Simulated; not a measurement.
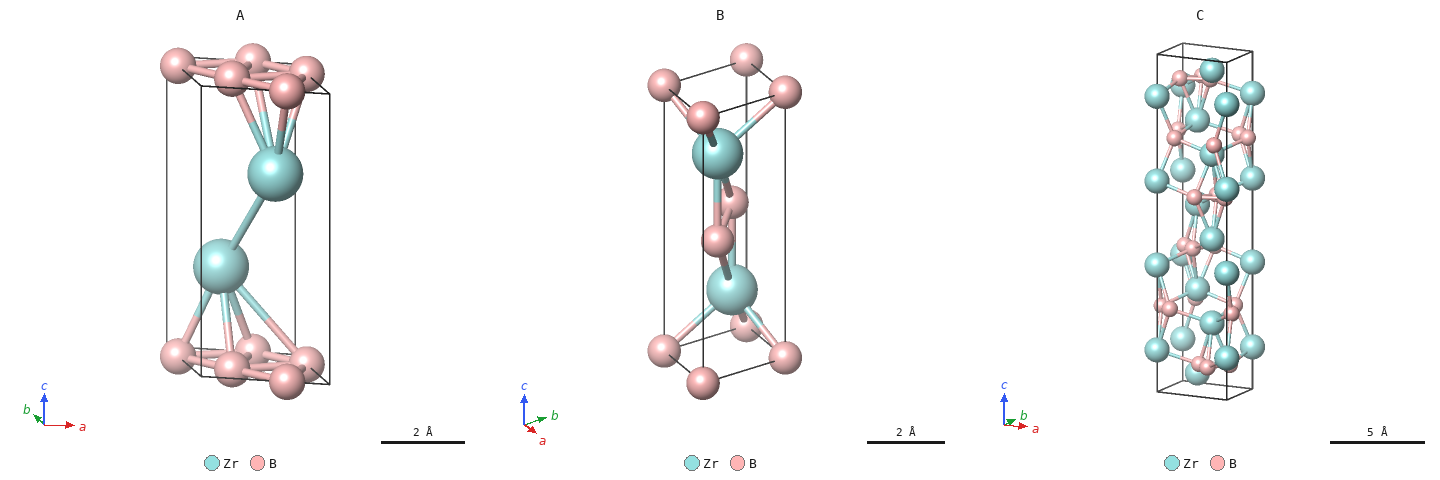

Three structures of Zr₂B₃, each relaxed to rest (conventional cells in solid outline, small ones repeated, each panel with its own scale). Method: DFT PBE, scalar-relativistic, plane waves, PAW, without spin polarisation.

Name the structure in each panel.

Answer. A: 5 atoms a cell on a primitive hexagonal lattice, P321; B: 5 atoms a cell on a primitive hexagonal lattice, P-3m1; C: 30 atoms a cell on a rhombohedral (trigonal R) lattice, R-3c.

Rank them by energy, lowest first.

Answer. C, then B (+51 meV/atom) and A (+632 meV/atom), energies at zero smearing.

Collect the results in a table.

Answer.
| panel | structure | E − E(lowest) (meV/atom) | volume (Å³/atom) | gap (eV) |
| --- | --- | --- | --- | --- |
| C | R-3c | 0 | 14.7 | metal |
| B | P-3m1 | 51 | 13.2 | metal |
| A | P321 | 632 | 12.9 | metal |

Some of these may be structure types tried for this composition rather than known phases, and the most stable form need not be among them. Gaps are taken on the k-mesh, the band path or extra points of each run.

Run times: 3 timed runs behind this (PBE cell relaxation; inputs of 5 to 10 atoms) needed 2.5 to 4.4 min of wall time each, on one thread (processor not recorded). Launch command: `dft run input.yaml --threads 1 --pin off --max-ram 2560MiB --backend cpu --events-out ev --progress --plain --runs-dir out`. The program was a development build.
